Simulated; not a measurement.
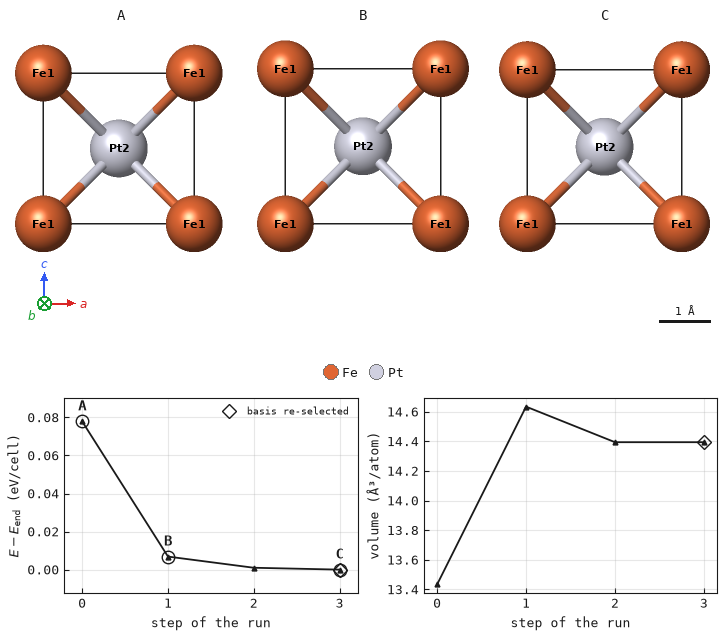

Frames of a relaxation of solid FePt (built on the CsCl (B2) type) (coarse preliminary run), marked on the history of the run. Style: ball-and-stick. Shown: the cell of the calculation, along the b axis.

Theory: DFT PBE, scalar-relativistic, plane waves, PAW. Set-up: plane-wave cutoff 420 eV; k-point mesh 6 × 6 × 6; occupations gaussian; smearing width 0.1 eV; collinear spin; cell and atoms relaxed; force threshold 0.05 eV/Å; at most 80 steps.

Q: What happens along the run?

A: After 2 accepted moves (3 points after the start) the energy has fallen by 77.9 meV per cell of the calculation. All forces vanish by symmetry, so only the cell relaxes. The pressure goes from 14.46 to −0.38 GPa. The SCF was repeated once at an unchanged geometry on a basis and grid sized afresh for the cell, which shifted the energy by 1.0 meV per cell of the calculation at most. The atoms keep their places relative to the cell (all moves are under 0.005 Å). Cell: a = b = c 2.995 → 3.065 Å (+2.3 %). Volume +7.1 %. Among the contacts that change: Fe1–Pt2 2.594 → 2.654 Å. The space group stays Pm-3m (No. 221). Energy changes below include the shifts from bases selected anew. From step 0 to 1: volume +8.9 %, energy −71.0 meV per cell of the calculation. From step 1 to 3: volume −1.6 %, energy −6.9 meV per cell of the calculation.

Time and hardware: the PBE cell relaxation behind this (2 atoms in its input) took 5.4 s of wall time on one thread of Intel Xeon 6975P-C (Granite Rapids), with a peak memory of 0.36 GiB. Command: `dft run input.yaml --threads 1 --pin off --max-ram 2560MiB --backend cpu --events-out ev --progress --plain --runs-dir out`. The host was shared, and the program was a development build.
